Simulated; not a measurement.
Read the following structure.

```yaml
crystal:
  lattice:
    - [3.99448, 0.00000, 0.00000]
    - [0.14915, 4.07233, 0.00000]
    - [0.00000, 0.00000, 18.96423]
  atoms:
    - { symbol: Ba, position: [0.99891, 0.97661, 0.45256] }
    - { symbol: Ti, position: [0.50712, 0.47840, 0.54658] }
    - { symbol: O, position: [0.98037, 0.48401, 0.54874] }
    - { symbol: O, position: [0.51857, 0.48448, 0.44821] }
    - { symbol: O, position: [0.50842, 0.98570, 0.55179] }
```

**Say what kind of structure these coordinates give.**

The stoichiometry is BaTiO3. It has 5 atoms to the cell (1 Ba, 1 Ti, 3 O). The polyhedra are TiO5 square pyramids; they share corners. Ba is linked to eight O at 2.72 to 2.99 Å. Ti is linked to five O in a distorted square pyramidal arrangement at 1.87 to 2.10 Å. The contacts within bonding distance build BaTiO3 layers parallel to (001).

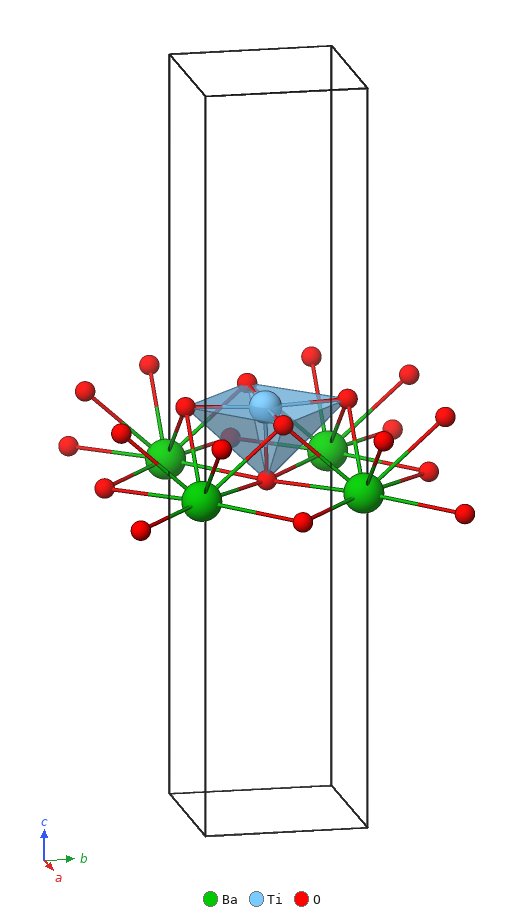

An orthographic polyhedral view of the structure, slightly off an axis. One simulation cell is framed, with atoms on its boundary repeated. Some atoms of the next cells are drawn as well. Colours: barium green, titanium blue, oxygen red.

The picture shows a slab cut from a bulk structure, with the atoms shaken; the geometry isn't optimised. The program was used for an electronic-structure calculation on it.

At this level of theory the cell isn't at rest (force components up to 1.6 eV/Å), so its distances can differ from those at equilibrium, the more so the softer the solid.

The run behind this (5 atoms in its input) took 47 s of wall time on one thread (processor not recorded). The program was a development build.
